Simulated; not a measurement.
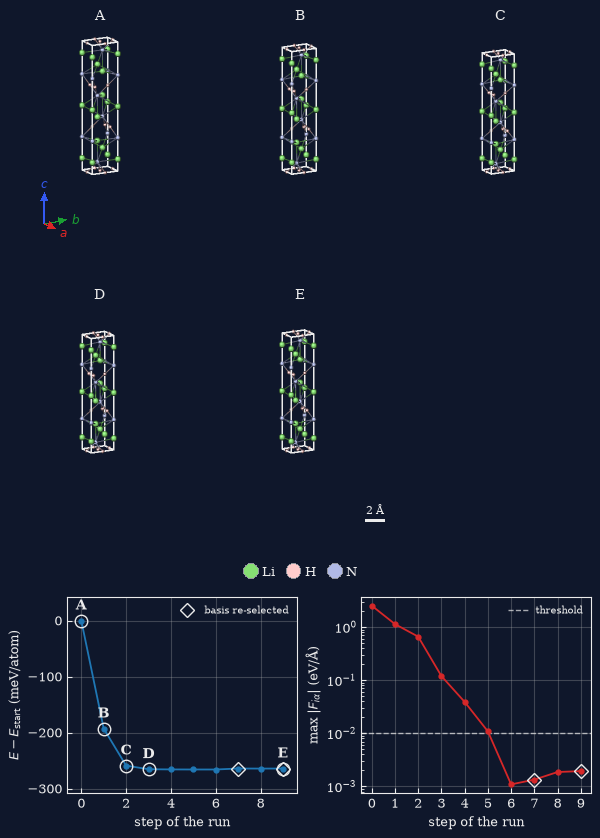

Frames of a relaxation of a crystal of Li₃H₃N₂ (built on the K3Cu3P2-166 type type), marked on the history of the run. The picture is a ball-and-stick view of the conventional cell (3 times the calculation's cell), seen slightly off an axis. Lengths and directions refer to the drawn axes.

Computed with DFT, PBEsol, plane waves, PAW.

The input:
```yaml
crystal:
  lattice:
    - [2.01103892, 1.16107386, 4.73571758]
    - [-2.01103892, 1.16107386, 4.73571758]
    - [0.0, -2.32214772, 4.73571758]
  atoms:
    - { symbol: Li, position: [0.90814348, 0.90814348, 0.90814348] }
    - { symbol: Li, position: [0.5, 0.5, 0.5] }
    - { symbol: Li, position: [0.09185652, 0.09185652, 0.09185652] }
    - { symbol: H, position: [0.5, 0.0, 0.5] }
    - { symbol: H, position: [0.5, 0.5, 0.0] }
    - { symbol: H, position: [0.0, 0.5, 0.5] }
    - { symbol: "N", position: [0.25702121, 0.25702121, 0.25702121] }
    - { symbol: "N", position: [0.74297879, 0.74297879, 0.74297879] }
kpoints:
  mp_grid: { grid: [6, 6, 6] }
hamiltonian:
  xc: pbesol
scf:
  occupations: { method: fermi_dirac, width: 0.03 }
relax:
  f_tol: 0.01
  cell: {}
  max_steps: 120
output:
  write_density: true
  write_potential: true
  elf: true
  volumetric_format: npy
```

Run as
```bash
dft run input.yaml --threads 4 --pin off --max-ram 4608MiB --backend cpu --events-out ev --progress --plain --runs-dir out
```

**What happens along the run?**

The largest moves relative to the cell, 0.11 Å, are those of Li1 and Li3. Li1 goes along −c. By element the largest moves are Li 0.11 Å, N 0.09 Å. H stays in place. The volume changes by −29.6 %, with a = b 4.022 → 3.563 Å (−11.4 %), c 14.207 → 12.748 Å (−10.3 %). Some distances before and after: Li1–Li2 2.554 → 2.224 Å, Li1–N8 2.347 → 2.083 Å, Li2–N7 2.653 → 2.400 Å, Li1–N7 2.333 → 2.094 Å. Bond angles that change, for instance: Li1–N8–Li3 84.6° → 79.2°, N7–Li1–N8 95.4° → 100.8°, Li3–N8–Li3 119.1° → 116.6°. The space group stays R-3m (No. 166). Over 7 accepted moves (9 points after the start) the energy falls by 264 meV per atom. Largest force component: 2.5 eV/Å at the start, 0.0019 eV/Å at the end. Pressure: −21.57 GPa at the start and −0.02 GPa at the end. At 2 points the geometry stayed and the basis and grid were re-selected for the new cell (energy shift of 1.8 meV per atom at most each time). Energy changes below include the shifts from bases selected anew. From step 0 to 1: N atoms move most (0.10 Å), volume −14.1 %, energy −193 meV per atom. From step 1 to 2: N atoms move most (0.04 Å), volume −14.1 %, energy −66.1 meV per atom. From step 2 to 3: N atoms move most (0.06 Å), volume −5.1 %, energy −6.4 meV per atom. From step 3 to 9: volume +0.6 %, energy +1.2 meV per atom.

| step | E − E(0), meV/atom | largest force component, eV/Å | pressure, GPa | volume, Å³/atom | note |
| --- | --- | --- | --- | --- | --- |
| 0 | 0.00 | 2.5280 | -21.57 | 8.293 |  |
| 1 | -192.80 | 1.1389 | -14.87 | 7.120 |  |
| 2 | -258.92 | 0.6599 | -1.68 | 6.114 |  |
| 3 | -265.35 | 0.1195 | 1.12 | 5.803 |  |
| 4 | -265.72 | 0.0390 | -0.33 | 5.892 |  |
| 5 | -265.82 | 0.0109 | -0.04 | 5.875 |  |
| 6 | -265.84 | 0.0011 | 0.00 | 5.870 |  |
| 7 | -264.08 | 0.0013 | -0.49 | 5.870 | same geometry, new basis |
| 8 | -264.21 | 0.0019 | 0.00 | 5.840 |  |
| 9 | -264.14 | 0.0019 | -0.02 | 5.840 | same geometry, new basis |

Run time: the PBEsol relaxation behind this (8 atoms in its input) took 7.5 s (wall time) on 4 threads of Arm Neoverse V1, with a peak memory of 0.38 GiB. The host was shared, and the program was a development build.
